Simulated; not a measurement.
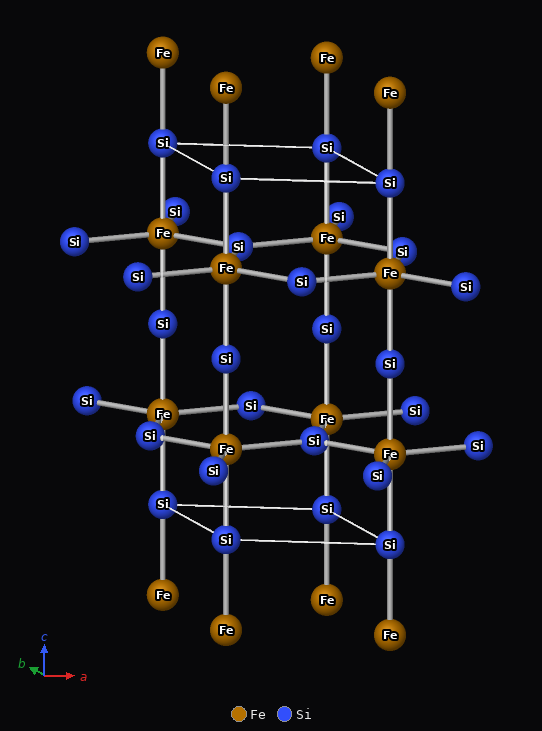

Crystal structure, ball-and-stick style, seen slightly off an axis. The frame is the conventional unit cell; atoms at its boundary are shown with their periodic copies. Bonds that leave the box are completed with the atoms at their other ends. Cell: a = 3.82 Å, b = 3.82 Å, c = 8.57 Å, α = 90.00°, β = 90.00°, γ = 120.00°.

It goes back to a random cell made by a generator, so it need not be a real form of the compound. Earlier steps of the study may have refined or changed the cell and positions. It went into a calculation with the program.

Summary of the structure:

The solid is FeSi$_{2}$. Space group P6_3/mmc (No. 194), lattice primitive hexagonal. Counting shared atoms by their share gives 2 Fe, 4 Si, or 6 atoms. Fe is coordinated by five Si in a trigonal bipyramidal arrangement at about 2.1 to 2.2 Å. Si takes two kinds of site: 2a with two Fe in a linear arrangement at about 2.1 Å; 2d with three Fe in a trigonal planar arrangement at about 2.2 Å. The bonds build a three-dimensional framework.

The calculation: unnamed code, DFT PBE, scalar-relativistic, plane waves, PAW, with 420 eV cutoff, k-mesh 12×12×6, Gaussian smearing of 0.1 eV, no spin polarisation (a spin-restricted run, not always the ground state).

Predict the gap.

A metal: bands cross the Fermi level.

What net charge does each kind of atom have (Bader)?

Fe -0.96 e; Si +0.34 to +0.62 e.

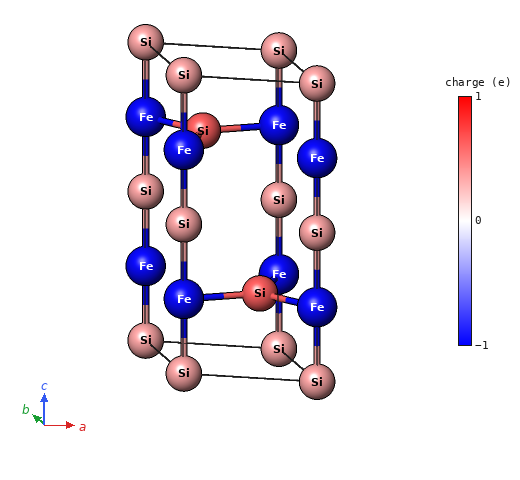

The atoms coloured by those charges. The run's cell of 6 atoms is drawn.

Do the forces and the stress vanish for this geometry?

Yes. All forces vanish to within 0.01 eV/Å. The pressure is 0.0 GPa, close to zero.

The PBE single point behind this (6 atoms in its input) took 3.1 min (wall time) on one thread of Intel Xeon Platinum 8259CL (Skylake/Cascade Lake), with a peak memory of 0.67 GiB. Command: `dft run input.yaml --threads 1 --pin off --max-ram 2560MiB --backend cpu --events-out ev --progress --plain --runs-dir out`. The host was shared with other jobs. The program was a development build.
